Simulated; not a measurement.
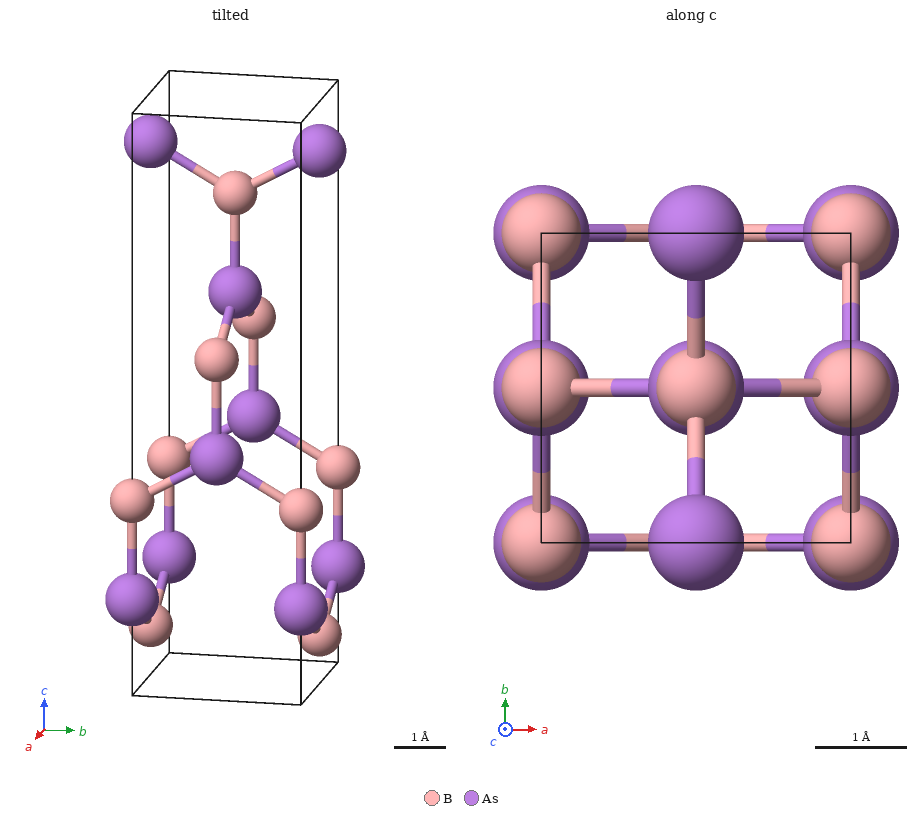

Drawn in the ball-and-stick manner and seen slightly off an axis and along the c axis. The lines enclose the conventional unit cell; boundary atoms appear with their images. Cell: a = 3.41 Å, b = 3.41 Å, c = 11.87 Å, α = 90.00°, β = 90.00°, γ = 90.00°.

It derives from a structure type filled with these elements by a generator (whether the compound takes this form wasn't checked). Earlier steps of the study may have refined or changed the cell and positions. A calculation with the program used it as input.

Q: Caption:

A: Formula: BAs. The atoms follow space group I4_1md (No. 109); the Bravais lattice is body-centred tetragonal. With Z = 4, the cell contains 4 B, 4 As. About every B there are three As in a trigonal planar arrangement at about 2.0 Å. Each As atom has three B in a trigonal planar arrangement at about 2.0 Å around it. The bonds build a three-dimensional framework.

Computational set-up: unnamed code, DFT PBE, scalar-relativistic, plane waves, PAW, cutoff 420 eV, k-points about 0.14 Å⁻¹ apart, Gaussian smearing of 0.1 eV, no spin polarisation.

Q: Classify it as metallic or gapped, with the value.

A: No gap: in this calculation bands cross the Fermi level.

Q: What charge does Bader's analysis assign to each element?

A: B +0.23 e; As -0.23 e.

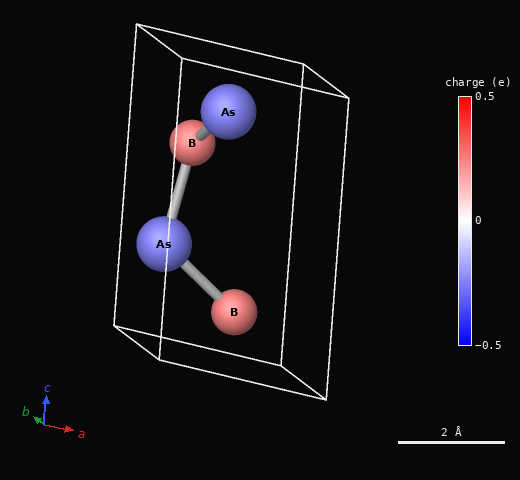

The atoms coloured by those charges. The run's cell of 4 atoms is drawn in a reduced setting, so axes and origin can differ from the first picture.

Q: Does this geometry sit at a stationary point of the energy?

A: Yes. All forces vanish to within 0.01 eV/Å. The pressure is 0.0 GPa, close to zero.

The PBE single point behind this (4 atoms in its input) took 5 min on one thread of Intel Xeon Platinum 8259CL (Skylake/Cascade Lake), with a peak memory of 1.3 GiB. Launch command: `dft run input.yaml --threads 1 --pin off --max-ram 2560MiB --backend cpu --events-out ev --progress --plain --runs-dir out`. The host was shared, so the time is rough. The program was a development build.
